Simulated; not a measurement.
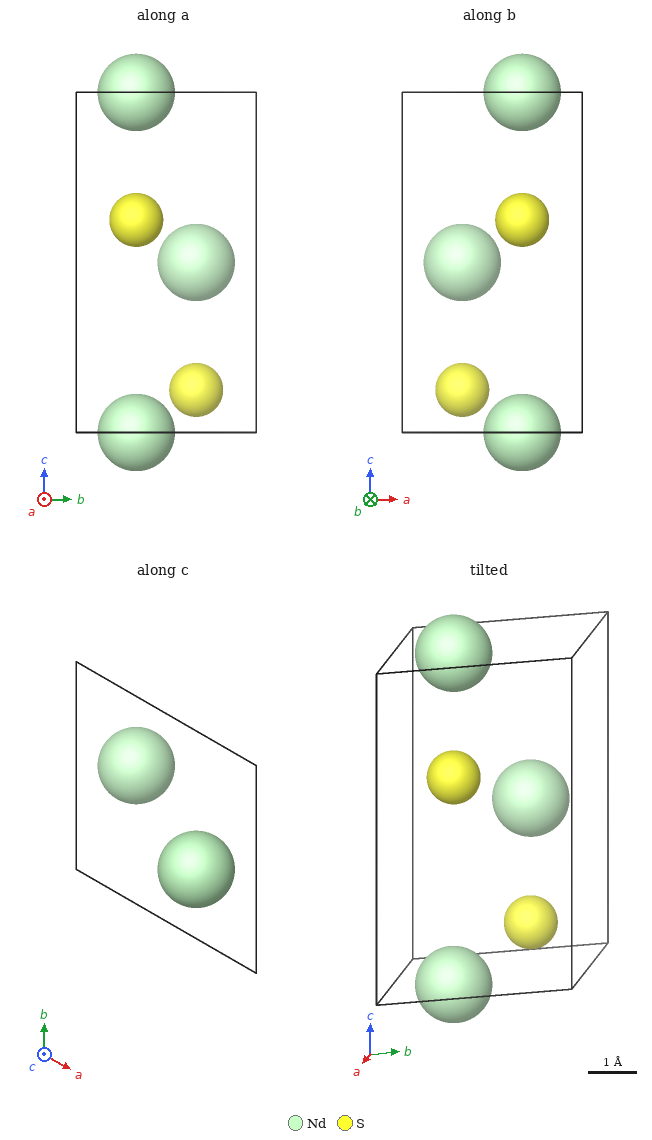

A spheres-only rendering, viewed along the a axis, along the b axis, along the c axis and slightly off an axis. The edges of the conventional unit cell are marked.

Lattice parameters: a = 4.344 Å, b = 4.344 Å, c = 7.115 Å, α = 90.00°, β = 90.00°, γ = 120.00°.

### From the views, write a table of Wyckoff sites.

Space group P6_3mc (No. 186).
| atom | site | x | y | z |
| --- | --- | --- | --- | --- |
| Nd | 2b | 0.6667 | 0.3333 | 0.0000 |
| S | 2b | 0.6667 | 0.3333 | 0.6252 |

The model was built from a structure type filled with these elements by a generator (whether the compound takes this form wasn't checked). Earlier steps of the study, as a rule a relaxation of our own, may have changed the cell and positions, so they can lie some per cent off the listed ones. The program was used for an electronic-structure calculation on it.

At this level of theory the run's own cell isn't at rest (compressed, at 13 GPa), so its distances can differ from those at equilibrium, the more so the softer the solid.

Cost: the PBE+U single point behind this (4 atoms in its input) took 19 s (wall time) on 2 threads of Arm Neoverse V2, with a peak memory of 0.49 GiB. The host was shared, so the time is rough. The program was a development build.
